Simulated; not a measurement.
**Run report: Si25O48 (charge −1), single-point calculation (part 2 of 2)**

The same run, continued: Si25O48 (defect cell, 73 atoms in the cell, total charge −1); DFT, HSE06, PAW, plane waves; cutoff 420 eV, 1×1×1 k-mesh, Fermi–Dirac smearing of 0.01 eV.

## Output, continued
```
Per-site moments (μB) at R_I (Å): [(-2.4425424017976686e-6, 0.6670054509821151), (5.7079469012449185e-5, 0.6649091969384894), (7.652299539153392e-5, 0.6666929788709879), (-2.0662056183027516e-5, 0.6575508802378698), (-2.677011940837216e-7, 0.6663099441598818), (4.672241567652836e-6, 0.6642960965538796), (-7.737027490647642e-5, 0.6672047875774773), (0.009546884569437643, 0.6892345680353223), (-4.91
Free energy (F): -43209.828283 eV
Harris-Foulkes:  -43209.828283 eV  (|F-HF|=4.22e-10)
Internal energy: -43209.828283 eV  (E = F + TS)
E sigma→0 (E₀):  -43209.828283 eV
Fermi energy:    7.111979 eV
--- Per-component energies (eV) ---
  E_band       = -2281.943629
  E_kinetic    = 9765.338508
  E_local      = -23768.189406  (includes V_loc(G=0)·N_el)
  E_nonlocal   = 2843.860023
  E_hartree    = 8603.835566
  E_xc         = -3997.601136
  E_vxc        = -4592.271287  (∫ρ·V_xc dr)
  E_exx        = -1112.021749  (= α·E_x^exact, valence–valence)
  E_paw        = -20333.627619  (= ΣΔE_a)
  E_vpaw       = -1514.435235  (= ΣTr[D̂ρ^β])
  E_aug_tail   = 0.123331  (compensation charges beyond the density's cutoff)
  E_ewald      = -15208.788208
  E_core_change = -2.757582  (= ΣΔE_core)
  E_smearing   = -0.000000  (= −TS)
  E_closure    = -0.000012  (closes the sum)
  E_deformation_potential = -11.950218  (in the stress; not in F)
  Σ components = -43209.828283   (vs F -43209.828283, Δ=-7.28e-12)
--- Forces (eV/Å), atoms counted from 1 ---
  atom   1  Si     0.00560652    -0.00216734     0.00752400
  atom   2  Si    -0.01619805     0.00329329    -0.02447575
  atom   3  Si    -0.01178076    -0.01099722    -0.00305968
  atom   4  Si    -0.07099539    -0.03825238    -0.02446489
  atom   5  Si    -0.02551290    -0.01022338    -0.00715916
  atom   6  Si    -0.00154740     0.01935747     0.02045415
  atom   7  Si     0.00819900     0.00406038    -0.03059675
  atom   8  Si     0.06854035     0.03009850     0.10183484
  atom   9  Si    -0.00425700     0.01040429     0.03370893
  atom  10  Si    -0.03877449    -0.02795413     0.02638868
  atom  11  Si     0.02692633     0.00151872    -0.01249563
  atom  12  Si     0.04379500    -0.02430014     0.03265221
  atom  13  Si    -0.05965309    -0.05660845     0.13776762
  atom  14  Si     0.02691650     0.04622704    -0.04409873
  atom  15  Si     0.03282154     0.03339391    -0.00411911
  atom  16  Si     0.01543964     0.02225323     0.03056553
  atom  17  Si     0.02557849     0.00358402     0.00283192
  atom  18  Si    -0.31540549    -0.18392286     0.06787054
  atom  19  Si    -0.04189911     0.02257861    -0.01882492
  atom  20  Si    -0.01589155     0.04540448     0.00780016
  atom  21  Si     0.04897865    -0.00038963    -0.00583693
  atom  22  Si     0.08828489     0.05397654     0.02437956
  atom  23  Si     0.00162025     0.00468055    -0.02204628
  atom  24  Si     0.00024873     0.04975111     0.04483401
  atom  25  Si    -0.00733483    -0.37876197    -0.02698809
  atom  26  O      0.21991056    -0.00366484    -0.16532577
  atom  27  O      0.23617452     0.04209813    -0.09819994
  atom  28  O      0.12410733     0.00252502    -0.07207954
  atom  29  O      0.27961969    -0.04068142    -0.18762657
  atom  30  O      0.26230981     0.03430910    -0.12733183
  atom  31  O      0.29415967     0.04996316    -0.10794188
  atom  32  O      0.21605398     0.00258421    -0.11705973
  atom  33  O      0.04851632    -0.05446621    -0.33348798
  atom  34  O     -0.14897724     0.20975855    -0.14199761
  atom  35  O     -0.14241303     0.17362874    -0.05678371
  atom  36  O     -0.09301182     0.16400229    -0.11033885
  atom  37  O     -0.28748823     0.07997072     0.17036227
  atom  38  O     -0.15541981     0.13581112    -0.07401565
  atom  39  O     -0.11233938     0.03306171     0.07977981
  atom  40  O     -0.12952833     0.17578401    -0.13772862
  atom  41  O     -0.10506419     0.28218447     0.05065988
  atom  42  O      0.21617072     0.20872600    -0.36507285
  atom  43  O     -0.14163314    -0.13818193    -0.12302311
  atom  44  O     -0.06773620    -0.16554055    -0.10011685
  atom  45  O      0.03119251    -0.17102130     0.01272460
  atom  46  O     -0.10742254    -0.23963065    -0.16419635
  atom  47  O     -0.10993191    -0.07816902    -0.19160238
  atom  48  O     -0.02435559    -0.21928381    -0.00248861
  atom  49  O     -0.11956079    -0.16210001    -0.03877731
  atom  50  O     -0.20542163     0.23432655     0.10700566
  atom  51  O     -0.06828475     0.23877524     0.12072241
  atom  52  O     -0.09824652     0.24659343     0.07187430
  atom  53  O      0.01671899     0.25367618     0.04124875
  atom  54  O     -0.25240673     0.20444954     0.20700108
  atom  55  O     -0.10673906     0.22405500     0.18054028
  atom  56  O     -0.03471589     0.19094793     0.01019999
  atom  57  O     -0.00113342     0.28550057     0.00519414
  atom  58  O      0.23257715     0.01892107     0.12118747
  atom  59  O      0.12845273    -0.22199627    -0.22254078
  atom  60  O      0.15292153     0.02818375     0.13984044
  atom  61  O      0.14723294    -0.03925534     0.01020674
  atom  62  O      0.27638382     0.02837346     0.12514093
  atom  63  O      0.13012994    -0.16572908     0.08044468
  atom  64  O      0.19691195    -0.05568264     0.10114036
  atom  65  O      0.05134968    -0.07010533    -0.05346757
  atom  66  O     -0.19028225    -0.17779885     0.07601781
  atom  67  O      0.27545095     0.10532212     0.17694160
  atom  68  O     -0.11463987    -0.21379150     0.16303439
  atom  69  O     -0.04043622    -0.24132832     0.19746507
  atom  70  O     -0.11876388    -0.21195595     0.14828801
  atom  71  O     -0.06835278    -0.25004178     0.02902715
  atom  72  O     -0.09654658    -0.14755182     0.10248231
  atom  73  O     -0.17919396    -0.20255128     0.14833441
  max |Σ_I F_I| component: 1.07e-4 eV/Å
--- Charged-cell corrections in eV (Makov–Payne, q = -1.000 e, ε = 4.500) ---
  F (periodic)     = -43209.828283  (uncorrected; the corrections below are reported, never added to it)
  E_corr1          = +0.465349  (monopole, q²α_M/2εL)
  F Makov-Payne    = -43209.362934  (F + E_corr1; no measured alignment; for a localised charge, not one spread in a band: unchecked)
--- Band table (eV) ---
  k-point 0 ↑: bands = ["-19.5558", "-19.4341", "-19.3947", "-19.3113", "-19.2169", "-19.1285", "-19.0107", "-18.9890", "-18.8691", "-18.8000", ... 58 levels left out ..., "-5.1065", "-4.8835", "-4.7931", "-4.6395", "-4.5271", "-4.5065", "-4.4486", "-4.3648", "-4.3243", "-4.2901", "-4.2412", "-4.2017", "-4.1838", "-4.1445", "-4.1019", "-4.0512", "-3.9693", "-3.9432", "-3.8732", "-3.8483", "-3.8005", "-3.7276", "-3.6707", "-3.6275", "-3.5412", "-3.4528", "-3.3597", "-2.8985", "-2.5103",
      "-2.2515", "-2.2160", "-2.1950", "-2.1284", "-2.0877", "-2.0301", "-2.0181", "-1.9633", "-1.9255", "-1.8918", "-1.8413", "-1.7989", "-1.7539", "-1.7214", "-1.6895", "-1.6494", "-1.6113", "-1.5608", "-1.5441", "-1.4978", "-1.4386", "-1.4039", "-1.3595", "-1.3339", "-1.2493", "-1.2007", "-1.1751", "-1.1426", "-1.0908", "-1.0576", "-1.0228", "-0.9880", "-0.9415", "-0.8807", "-0.8435", "-0.8174", "-0.7957", "-0.7390", "-0.7197", "-0.6504",
      "-0.6295", "-0.5849", "-0.5383", "-0.4801", "-0.4459", "-0.4071", "-0.3933", "-0.3436", "-0.3022", "-0.2639", "-0.2297", "-0.2155", "-0.1922", "-0.1500", "-0.1348", "-0.0969", "-0.0500", "-0.0282", "0.0170", "0.0432", "0.0875", "0.1090", "0.1347", "0.1589", "0.1800", "0.2554", "0.2745", "0.2947", "0.3321", "0.3584", "0.3916", "0.4355", "0.4663", "0.5147", "0.5628", "0.5862", "0.6140", "0.6529", "0.6923", "0.7160",
      "0.7805", "0.7881", "0.8436", "0.8800", "0.9143", "0.9615", "0.9884", "1.0285", "1.0410", "1.1374", "1.1631", "1.2081", "1.2599", "1.5550", "1.7045", "1.8578", "4.3747", "5.9360", "9.6666", "9.9840", "10.4768", "10.5750", "10.6841", "10.9109", "11.3165", "11.3698", "11.6166", "11.8788", "11.9821", "12.0861", "12.1162", "12.1750", "12.2011", "12.3099", "12.3545", "12.4069", "12.4554", "12.4820", "12.5431", "12.5681",
      "12.6117", "12.6797", "12.7369", "12.7650", "12.8564", "12.8785", "12.9523", "12.9911", "13.0405", "13.0604", "13.1065", "13.1742", "13.2388", "13.2927", "13.3343", "13.3729", "13.4284", "13.4739", "13.4897", "13.5534", "13.5743", "13.6291", "13.6832", "13.7413", "13.7796", "13.8693", "13.9059", "13.9423", "13.9865", "14.0910", "14.1399", "14.1995", "14.2646", "14.3110", "14.3650", "14.4530", "14.5030", "14.5541", "14.6287", "14.6830",
      "14.7749", "14.8084", "14.8466", "14.9572", "15.0186", "15.0738", "15.1159", "15.1739", "15.2133", "15.2826", "15.3297"]
  k-point 0 ↓: bands = ["-19.5531", "-19.4318", "-19.3909", "-19.3091", "-19.2144", "-19.1248", "-19.0035", "-18.9861", "-18.8650", "-18.7971", ... 58 levels left out ..., "-5.0952", "-4.8717", "-4.7820", "-4.6334", "-4.5240", "-4.4905", "-4.4137", "-4.3397", "-4.3133", "-4.2852", "-4.2293", "-4.1973", "-4.1746", "-4.1367", "-4.0932", "-4.0431", "-3.9419", "-3.9295", "-3.8597", "-3.8313", "-3.7938", "-3.7228", "-3.6642", "-3.6174", "-3.5239", "-3.4451", "-3.3510", "-2.8655", "-2.4352",
      "-2.2412", "-2.2068", "-2.1806", "-2.1154", "-2.0728", "-2.0204", "-2.0041", "-1.9529", "-1.9210", "-1.8832", "-1.8190", "-1.7914", "-1.7459", "-1.7139", "-1.6816", "-1.6252", "-1.6036", "-1.5532", "-1.5233", "-1.4713", "-1.4295", "-1.3925", "-1.3542", "-1.3242", "-1.2417", "-1.1892", "-1.1666", "-1.1294", "-1.0690", "-1.0445", "-1.0144", "-0.9752", "-0.9269", "-0.8694", "-0.8309", "-0.8043", "-0.7815", "-0.7247", "-0.7080", "-0.6391",
      "-0.6127", "-0.5723", "-0.5311", "-0.4595", "-0.4370", "-0.3929", "-0.3836", "-0.3315", "-0.2927", "-0.2547", "-0.2228", "-0.2092", "-0.1853", "-0.1403", "-0.1252", "-0.0802", "-0.0381", "-0.0196", "0.0293", "0.0558", "0.0948", "0.1176", "0.1445", "0.1726", "0.1895", "0.2649", "0.2848", "0.3031", "0.3439", "0.3662", "0.4051", "0.4489", "0.4784", "0.5231", "0.5773", "0.6105", "0.6348", "0.6698", "0.6989", "0.7289",
      "0.7925", "0.8105", "0.8579", "0.8958", "0.9344", "0.9698", "0.9945", "1.0405", "1.0582", "1.1517", "1.1696", "1.2214", "1.2762", "1.5673", "1.7670", "2.1305", "4.6355", "8.2879", "9.7387", "10.0748", "10.5273", "10.6438", "10.8719", "11.0699", "11.3914", "11.4671", "11.7052", "11.9132", "12.0028", "12.1146", "12.1553", "12.1910", "12.2217", "12.3304", "12.3776", "12.4213", "12.4679", "12.5014", "12.5572", "12.5797",
      "12.6263", "12.7003", "12.7606", "12.7979", "12.8817", "12.8993", "12.9594", "13.0034", "13.0512", "13.0796", "13.1172", "13.1888", "13.2466", "13.3142", "13.3506", "13.3862", "13.4390", "13.4943", "13.5096", "13.5702", "13.5872", "13.6682", "13.6975", "13.7517", "13.8143", "13.9012", "13.9451", "13.9582", "14.0113", "14.1029", "14.1747", "14.2155", "14.2721", "14.3419", "14.3807", "14.4772", "14.5213", "14.5690", "14.6483", "14.7058",
      "14.8017", "14.8520", "14.8622", "14.9934", "15.0282", "15.0848", "15.1396", "15.1989", "15.2345", "15.3057", "15.3533"]
--- Löwdin populations: 73 sites ---
  site symbol       q [e]    m [muB]
     0     Si      2.1507     0.0001
     1     Si      2.1620     0.0003
     2     Si      2.1516     0.0008
     3     Si      2.1703    -0.0003
     4     Si      2.1552     0.0001
     5     Si      2.1501     0.0000
     6     Si      2.1579     0.0012
     7     Si      2.4284     0.0293
     8     Si      2.1659    -0.0003
     9     Si      2.1475    -0.0000
    10     Si      2.1491     0.0001
    11     Si      2.1754     0.0000
    12     Si      2.1869    -0.0017
    13     Si      2.1637     0.0028
    14     Si      2.1520     0.0006
    15     Si      2.1509     0.0000
    16     Si      2.1542     0.0001
    17     Si      2.5724     0.0182
    18     Si      2.1533     0.0001
    19     Si      2.1551     0.0002
    20     Si      2.1527     0.0001
    21     Si      2.1799     0.0013
    22     Si      2.1533     0.0001
    23     Si      2.1752     0.0036
    24     Si      3.7830     0.7860
    25      O      6.8184     0.0001
    26      O      6.8122     0.0139
    27      O      6.8256     0.0003
    28      O      6.8137     0.0000
    29      O      6.8217     0.0001
    30      O      6.8187    -0.0001
    31      O      6.8203     0.0003
    32      O      6.8201     0.0009
    33      O      6.8120    -0.0000
    34      O      6.8222    -0.0003
    35      O      6.8199     0.0046
    36      O      6.8174     0.0005
    37      O      6.8168    -0.0001
    38      O      6.8196     0.0000
    39      O      6.8184     0.0014
    40      O      6.8253     0.0002
    41      O      6.8031     0.0463
    42      O      6.8262     0.0009
    43      O      6.8216     0.0003
    44      O      6.8250     0.0000
    45      O      6.8163     0.0003
    46      O      6.8233     0.0000
    47      O      6.8191     0.0005
    48      O      6.8263     0.0000
    49      O      6.8097     0.0003
    50      O      6.8191     0.0000
    51      O      6.8177     0.0000
    52      O      6.8200     0.0000
    53      O      6.8203    -0.0003
    54      O      6.8162     0.0014
    55      O      6.8214     0.0183
    56      O      6.8191     0.0000
    57      O      6.8227     0.0000
    58      O      6.8149    -0.0001
    59      O      6.8232     0.0000
    60      O      6.8264     0.0003
    61      O      6.8176     0.0043
    62      O      6.8197     0.0344
    63      O      6.8221     0.0003
    64      O      6.8236     0.0000
    65      O      6.8183     0.0001
    66      O      6.8150     0.0024
    67      O      6.8230    -0.0000
    68      O      6.8155     0.0002
    69      O      6.8184     0.0000
    70      O      6.8121     0.0045
    71      O      6.8243     0.0000
    72      O      6.8144     0.0004
  spilling = 0.013843 (of n_electrons = 389.000000)
```

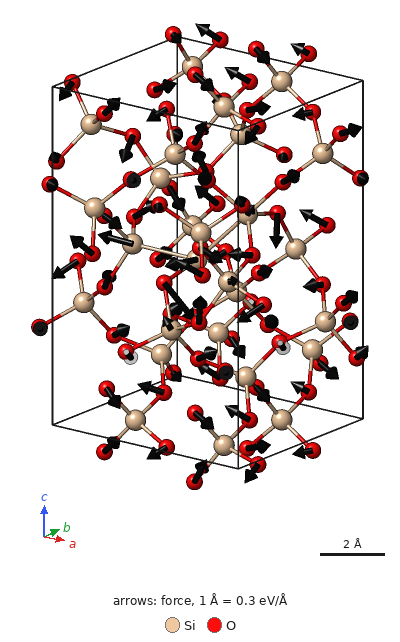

Fig. 1: Forces on the atoms as black arrows (ball-and-stick view of the cell of the calculation, seen slightly off an axis; bonded neighbours outside the cell are drawn too); the smallest are left out. The largest act on O42 (0.47 eV/Å); O54 (0.39 eV/Å); Si25 (0.38 eV/Å); Si18 (0.37 eV/Å), among others. Atoms are counted from 1 in the order of the input and aren't labelled in the picture. 

## Summary

| quantity | value |
| --- | --- |
| outcome | converged |
| electrons treated | 389 |
| free energy | −43209.8283 eV |
| Fermi energy | 7.112 eV |
| net moment of the cell | 1.00 μB |
| largest force (length of the vector) | 0.473 eV/Å |
| wall time | 9.7 min (CPU time 74 min) |
| peak memory | 4.8 GiB |

## Notes

Warnings of the run: no lower state was ruled out. The k-point mesh may be coarse for a cell of this size, so the results may not be converged.

Hardware: 8 threads of Arm Neoverse V2. The host was shared, and the program was a development build.
